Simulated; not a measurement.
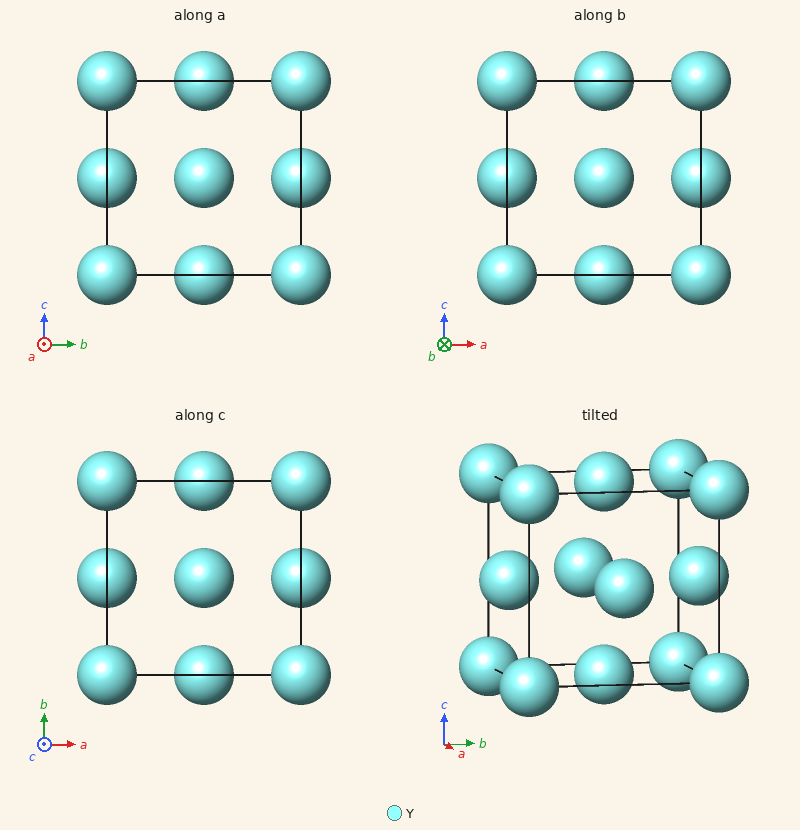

Spheres-only representation of a periodic structure, projected along the a axis, along the b axis, along the c axis and slightly off an axis. The wireframe shows the conventional unit cell.

Lattice parameters: a = 5.070 Å, b = 5.070 Å, c = 5.070 Å, α = 90.00°, β = 90.00°, γ = 90.00°. Put a along x and b in the xy plane.

Question: Record the structure as a POSCAR file.

Answer:
```
Y
1.0
     5.070    0.000    0.000
     0.000    5.070    0.000
     0.000    0.000    5.070
Y
4
Direct
  0.0000 0.0000 0.0000
  0.0000 0.5000 0.5000
  0.5000 0.0000 0.5000
  0.5000 0.5000 0.0000
```

Starting structure: a structure type filled with this element by a generator (whether the element takes this form wasn't checked). The picture shows the end point of a geometry optimisation with DFT, PBE, plane waves (420 eV) with PAW, scalar-relativistic.

The PBE relaxation behind this needed 6.1 s (wall time) on one thread (processor not recorded). The program was a development build.
